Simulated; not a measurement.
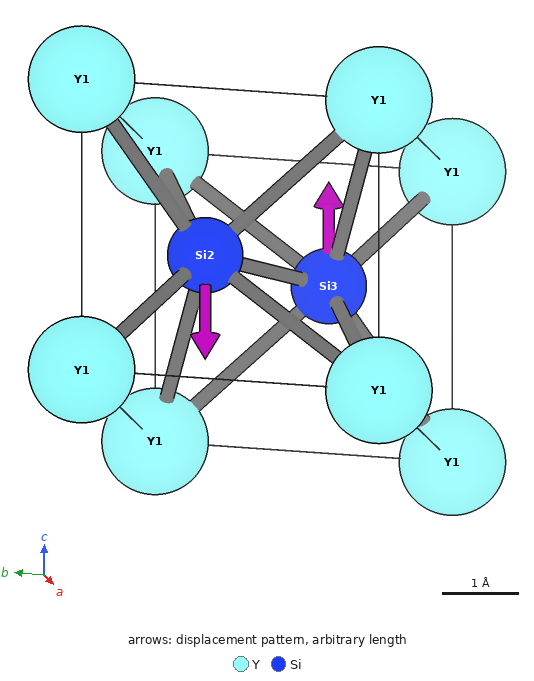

One vibrational mode of crystalline YSi$_{2}$ (a generated structure) at the zone centre. The purple arrows are the displacements of the atoms (eigenvector over the root of the mass), of arbitrary overall length and sign. The picture is a ball-and-stick view of the cell of the calculation, seen from a free direction.

These are results of DFT PBE, scalar-relativistic, plane waves, PAW, not measurements. (plane-wave cutoff 420 eV; k-point mesh 12 × 12 × 12; occupations fermi dirac; smearing width 0.15 eV; no spin polarisation)

The frequencies depend somewhat on the k-mesh and the smearing.

Q: Give the symmetry, activity and frequency of this mode.

A: This is the B₁g mode at 15.6 meV, the lowest optical level, silent by symmetry (neither infrared- nor Raman-active). The Y atoms stay at rest; all motion is along c; atoms of one kind move against one another, with no net shift of their sublattice.

The PBE phonon run behind this took 12 min on one thread of Arm Neoverse N1, with a peak memory of 0.86 GiB. Launch command: `dft run input.yaml --threads 1 --pin off --max-ram 2560MiB --backend cpu --events-out ev --progress --plain --runs-dir out`. The host was shared with other jobs. The program was a development build.
